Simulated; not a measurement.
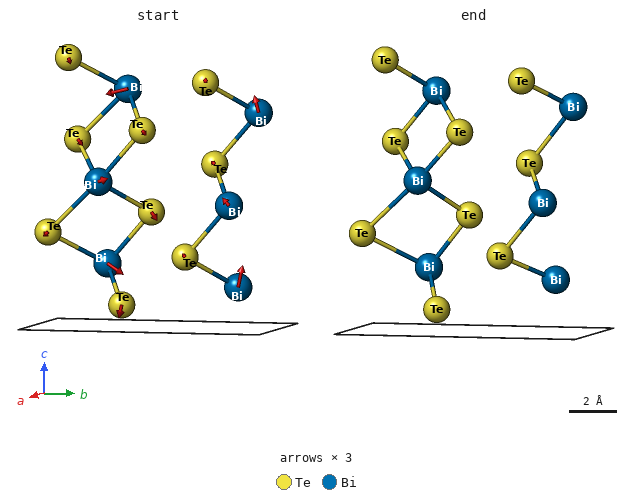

The structure of a slab of composition Bi2Te3 (cut from the R-3m phase) before (left) and after (right) a relaxation, at one scale. The red arrows give the displacements, 3 times their true length.

The picture is a ball-and-stick view of the cell of the calculation, outlined in the plane, without the vacuum, seen slightly off an axis.

The slab is the (1 0 1) face of Bi2Te3.

Method: DFT PBEsol, scalar-relativistic, plane waves, PAW.

Input
```yaml
crystal:
  lattice:
    - [4.3823078114, 0.0, 0.0]
    - [-2.1911539057, 10.1769341258, 0.0]
    - [0.0, 0.0, 25.5066505766]
  atoms:
    - { symbol: Te, position: [0.689944998, 0.379889996, 0.2940409591] }
    - { symbol: Bi, position: [0.4094576813, 0.8189153626, 0.3220813231] }
    - { symbol: Bi, position: [0.1137206328, 0.2274412657, 0.3516462052] }
    - { symbol: Te, position: [0.8332333161, 0.6664666322, 0.3796865691] }
    - { symbol: Te, position: [0.5231783141, 0.0463566282, 0.4106828195] }
    - { symbol: Te, position: [0.2131233121, 0.4262466243, 0.4416790698] }
    - { symbol: Bi, position: [0.9326359954, 0.8652719908, 0.4697194337] }
    - { symbol: Bi, position: [0.6368989469, 0.2737978939, 0.4992843159] }
    - { symbol: Te, position: [0.3564116302, 0.7128232604, 0.5273246798] }
    - { symbol: Te, position: [0.0463566282, 0.0927132565, 0.5583209302] }
    - { symbol: Te, position: [0.7363016262, 0.4726032525, 0.5893171805] }
    - { symbol: Bi, position: [0.4558143095, 0.911628619, 0.6173575444] }
    - { symbol: Bi, position: [0.1600772611, 0.3201545221, 0.6469224266] }
    - { symbol: Te, position: [0.8795899443, 0.7591798887, 0.6749627905] }
    - { symbol: Te, position: [0.5695349423, 0.1390698847, 0.7059590409] }
basis:
  ecutwfc: 420
kpoints:
  mp_grid: { grid: [8, 4, 1] }
hamiltonian:
  xc: pbesol
scf:
  occupations: { method: gaussian, width: 0.05 }
output:
  forces: true
  eigenvalues: true
  write_density: true
  write_potential: true
  elf: true
  volumetric_format: npy
relax:
  adjacent_minimum: "off"
  f_tol: 0.02
  max_steps: 60
efield:
  axis: 3
  dipole_correction: true
  ramp_width: 0.04
```

Run as
```bash
dft run input.yaml --threads 8 --pin off --max-ram 15360MiB --backend cpu --events-out ev --progress --plain --runs-dir out
```

Q: Describe what moved and what it gained.

A: Over 5 geometry steps the energy falls by 1.022 eV per cell of the calculation. The largest force component goes from 1.5 to 0.014 eV/Å. The atom that moves furthest relative to the structure's centre is Bi13 (0.36 Å at 75° to the normal (−c side)). Largest moves by element: Bi 0.36 Å, Te 0.20 Å. The cell doesn't change. Some distances before and after: Bi2–Te5 3.235 → 2.862 Å, Te10–Bi13 3.235 → 2.947 Å, Te10–Bi12 3.235 → 3.492 Å, Bi3–Te5 3.235 → 3.471 Å. Among the angles between lasting bonds that change: Bi7–Te10–Bi13 180.0° → 169.2°, Te1–Bi3–Te5 175.7° → 166.4°, Te10–Bi13–Te15 85.3° → 94.0°.

The PBEsol relaxation behind this (15 atoms in its input) took 7.2 min of wall time on 8 threads of Arm Neoverse V1, with a peak memory of 6.2 GiB. The host was shared, so the time is rough. The program was a development build.
